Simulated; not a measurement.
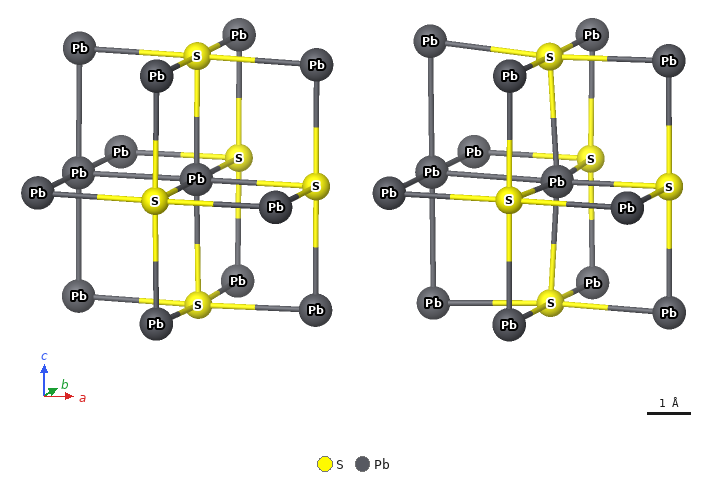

Two geometries of a defect cell of composition S31Pb33 (cell charge +2), drawn at one scale. One is the start of a relaxation, the other its converged end. The picture is a ball-and-stick view of the atoms within 4.2 Å of the atom that moves most (axes of the cell of the calculation (origin shifted)), seen slightly off an axis.

Theory: DFT, PBEsol, PAW, plane waves. Settings: plane-wave cutoff 420 eV; k-point mesh 1 × 1 × 1; mesh shifted by (0.25, 0.25, 0.25); collinear spin; atoms relaxed in a fixed cell; force threshold 0.03 eV/Å; at most 80 steps.

Question: Which of the two is the end point?

Answer: The right one is the relaxed one. The largest move is that of a Pb atom, 0.20 Å roughly along [3 0 −1]. By element the largest moves are Pb 0.20 Å, S 0.06 Å. The lattice vectors keep their values. Among the contacts that change: Pb–S 2.973 → 2.774 Å, Pb–Pb 2.937 → 3.127 Å, Pb–Pb 2.965 → 3.126 Å, Pb–S 2.904 → 3.006 Å. Among the angles between lasting bonds that change: S–Pb–S 179.8° → 172.5°, S–Pb–S 178.6° → 172.5°, S–Pb–Pb 90.5° → 85.4°. The energy falls by 0.715 eV per cell of the calculation in 4 geometry steps. Largest force component: 1.1 eV/Å at the start, 0.015 eV/Å at the end. The run took 5.8 s on 1 × NVIDIA GB200 with 8 threads of Arm Neoverse-V2, peak memory 2.1 GiB.

Limits of the set-up: the cell is charged, on a uniform background, and energies carry no finite-size correction.
